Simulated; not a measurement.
ErPd₃

Input file:

```
crystal:
  lattice:
    - [4.1174421081, 0.0, 0.0]
    - [0.0, 4.1174421081, 0.0]
    - [0.0, 0.0, 4.1174421081]
  atoms:
    - { symbol: Er, position: [0.0, 0.0, 0.0], spin: 3.07 }
    - { symbol: Pd, position: [0.0, 0.5, 0.5] }
    - { symbol: Pd, position: [0.5, 0.5, 0.0] }
    - { symbol: Pd, position: [0.5, 0.0, 0.5] }
basis:
  ecutwfc: 420
  ecutrho_ratio: 4
kpoints:
  mp_grid: { grid: [8, 8, 8] }
  band_path:
    path:
      - [[0.0, 0.0, 0.0], [0.0, 0.5, 0.0], [0.5, 0.5, 0.0], [0.0, 0.0, 0.0], [0.5, 0.5, 0.5], [0.0, 0.5, 0.0]]
      - [[0.5, 0.5, 0.5], [0.5, 0.5, 0.0]]
    npoints: 14
hamiltonian:
  xc: pbe
scf:
  occupations: { method: gaussian, width: 0.05 }
  lower_state_search: "off"
  n_extra_bands: 26
output:
  forces: true
  stress: true
  eigenvalues: true
  populations: true
  hubbard: { sites: [{ species: Er, l: f }] }
  dos: { projected: true, de: 0.02 }
  bader: true
  write_density: true
  write_potential: true
  elf: true
  volumetric_format: npy
magnetization:
  spin_polarized: true
checkpoint:
  read: start.run
  write: ck
  compress: false
  write_wavefunctions: false
  write_every: 100000
```

Run with:

```sh
dft run input.yaml --threads 2 --pin off --max-ram 2662MiB --backend cpu --events-out ev --progress --plain --runs-dir out
```

Below, planes, directions and counts refer to the conventional cell (a = 4.12 Å, b = 4.12 Å, c = 4.12 Å, α = 90.00°, β = 90.00°, γ = 90.00°).

Space group Pm-3m; started from the AuCu3 prototype; the SCF solution may not be the lowest one; no Hubbard U on the f states and no spin–orbit coupling; spin-polarised.

The calculation used DFT PBE, scalar-relativistic, plane waves, PAW.

Core electrons are frozen (PAW), and the valence fields are smoothed inside the atomic spheres.

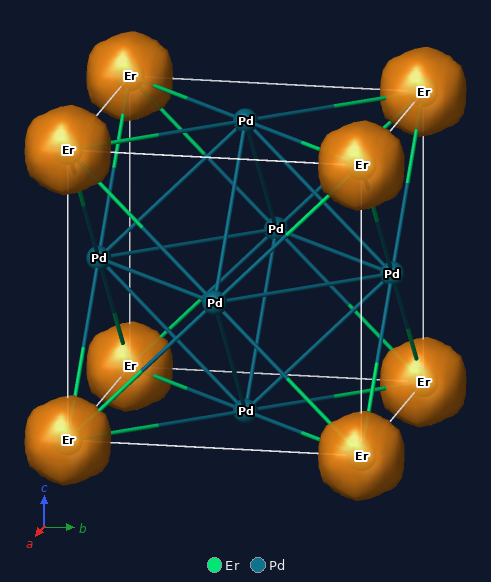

Figure 1. Isosurface of the spin density (up minus down) at +0.8 e/Å³ (orange), seen slightly off an axis. Sticks mark near contacts.

Question: Which atoms carry the moments, and with what signs?

Answer: The largest spin moments sit on Er: +2.8 μB in one cell of 4 atoms, with smaller moments on Pd (up to +0.06 μB): parallel main moments, as the calculation's own cell holds one site of this kind. The cell of the calculation (4 atoms) carries 3.0 μB of net spin moment.

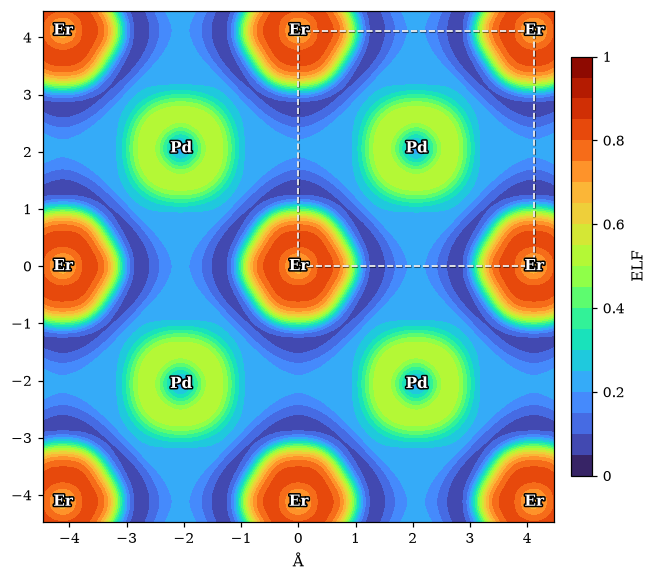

Figure 2. ELF on the (100) plane of the conventional cell.

Question: Interpret the plot.

Answer:
- Atoms in the plane: Er and Pd.
- Er–Pd (2.91 Å): the ELF is about 0.15 at the midpoint; no localised pair shows between them.
- The features right at Er and Pd lie inside the PAW spheres, where the map follows smoothed inner orbitals and isn't to be read closely.

Question: Which way does charge flow, and how much by Bader's partition?

Answer: Electrons move from Er towards Pd. Bader charges: Er +1.50 and Pd −0.50 e.

Cost: the run behind this (4 atoms in its input, 2 SCF iterations) took 2.4 min of wall time on 2 threads (processor not recorded). The program was a development build.
